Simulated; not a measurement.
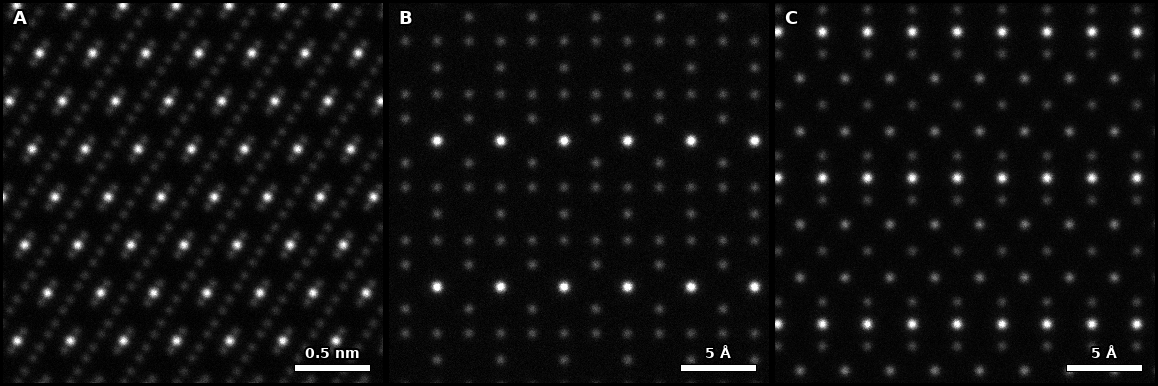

Three views of Ga₄BiAs₃ (P4/mmm, No. 123) along different zone axes. Simulation: incoherent imaging, intensity Z^1.7 per atom, probe width 0.50 Å, thin sample. The probe carries 25 % of its weight in a tail 2.5 times as wide. Shot noise was added. Structure: coordinates from a relaxation with the program, DFT PBE, scalar-relativistic, plane waves, PAW; the starting structure was generated, so it need not be a known form of this composition.

```
CELL_PARAMETERS angstrom
4.30741 0.00000 0.00000
0.00000 4.30741 0.00000
0.00000 0.00000 9.91406
ATOMIC_POSITIONS crystal
Ga 0.00000 0.50000 0.31822
Ga 0.50000 0.00000 0.31822
Ga 0.00000 0.50000 0.68178
Ga 0.50000 0.00000 0.68178
Bi 0.00000 0.00000 0.00000
As 0.00000 0.00000 0.50000
As 0.50000 0.50000 0.15139
As 0.50000 0.50000 0.84861
```

### Match the panels to the zone axes [100], [110] and [221].

A is [221]: projected cell 3.60 × 3.60 Å, 115°, plane group c2mm. B is [100]: projected cell 4.31 × 9.91 Å, 90°, plane group p2mm. C is [110]: projected cell 3.05 × 9.91 Å, 90°, plane group p2mm.

Cost: the PBE cell relaxation behind this (8 atoms in its input) took 2.3 min of wall time on one thread of Intel Xeon 6975P-C (Granite Rapids), with a peak memory of 0.9 GiB. The host was shared, and the program was a development build.
